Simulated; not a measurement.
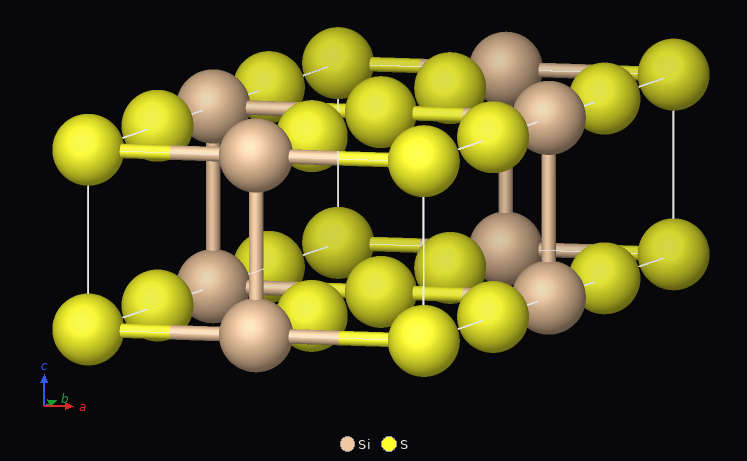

We look at a ball-and-stick model of the crystal slightly off an axis. The conventional unit cell is outlined; an atom on or near a face, edge or corner is repeated at each equivalent position. Cell: a = 4.82 Å, b = 11.44 Å, c = 2.48 Å, α = 90.00°, β = 90.00°, γ = 90.00°.

The structure was taken from a random cell made by a generator, so it need not be a real form of the compound. Earlier steps of the study may have refined or changed the cell and positions. It was run through an electronic-structure code as a DFT input.

### Explain the picture.

The solid is SiS$_{3}$. It belongs to space group Cmmm (No. 65) and has a base-centred orthorhombic lattice. Atoms per cell: 8 (2 Si, 6 S). Counting contacts within bonding distance, the coordination numbers are Si 4 and S 0 to 2 (mean 0.7).

Calculation details: DFT PBE, scalar-relativistic, plane waves, PAW; plane-wave cutoff 420 eV, k-points about 0.14 Å⁻¹ apart, Gaussian smearing of 0.1 eV, no spin polarisation.

### What is the electronic character?

No gap: in this calculation bands cross the Fermi level.

### What does a Bader analysis give?

Si +0.96 e; S -0.61 to -0.17 e.

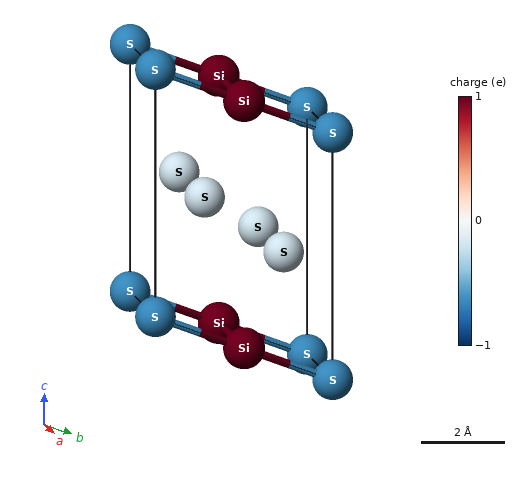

The atoms coloured by those charges. The run's cell of 4 atoms is drawn in a reduced setting, so axes and origin can differ from the first picture.

### Is this the optimised geometry for these settings?

Yes. All forces vanish to within 0.01 eV/Å. The pressure is 0.0 GPa, close to zero.

The PBE single point behind this (4 atoms in its input) took 2.8 min of wall time on one thread of Intel Xeon at 2.5 GHz (Skylake/Cascade Lake), with a peak memory of 0.75 GiB. The command was `dft run input.yaml --threads 1 --pin off --max-ram 2560MiB --backend cpu --events-out ev --progress --plain --runs-dir out`. The host was shared with other jobs. The program was a development build.
